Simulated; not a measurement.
Structure data:

```cif
data_structure
_symmetry_space_group_name_H-M 'P 1'
_symmetry_Int_Tables_number 1
_cell_length_a 4.7924
_cell_length_b 4.7940
_cell_length_c 4.8032
_cell_angle_alpha 90.120
_cell_angle_beta 90.103
_cell_angle_gamma 90.267
_cell_volume 110.35
loop_
_atom_site_label
_atom_site_type_symbol
_atom_site_symmetry_multiplicity
_atom_site_Wyckoff_symbol
_atom_site_fract_x
_atom_site_fract_y
_atom_site_fract_z
_atom_site_occupancy
Tm1 Tm 1 a 0.00000 0.00000 0.00000 1
Pb1 Pb 1 a 0.98852 0.52398 0.52190 1
Pb2 Pb 1 a 0.49528 0.00584 0.49694 1
Pb3 Pb 1 a 0.51955 0.47309 0.03168 1
```

**Describe what this structure looks like.**

The compound is TmPb3. Apart from translations it has no symmetry (space group P1). It is a distorted form of a primitive cubic structure, space group Pm-3m (No. 221) within 0.45 Å: Cu₃Au (L1₂) type. One cell contains 1 Tm, 3 Pb, 4 atoms in all.

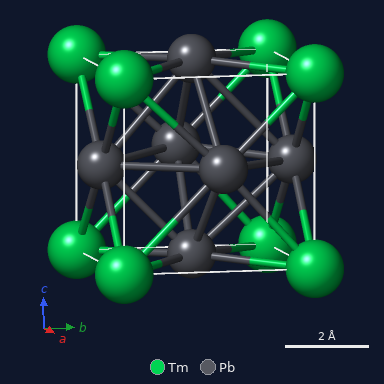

The crystal in a ball-and-stick representation, seen slightly off an axis. The unit cell is drawn as a box. Colours: thulium green, lead dark grey.

The geometry is that of a known structure type with the cell strained and the atoms shaken on purpose, without relaxation. It went into a calculation with the program.

Time and hardware: the run behind this (4 atoms in its input) took 54 s on one thread (processor not recorded). The program was a development build.
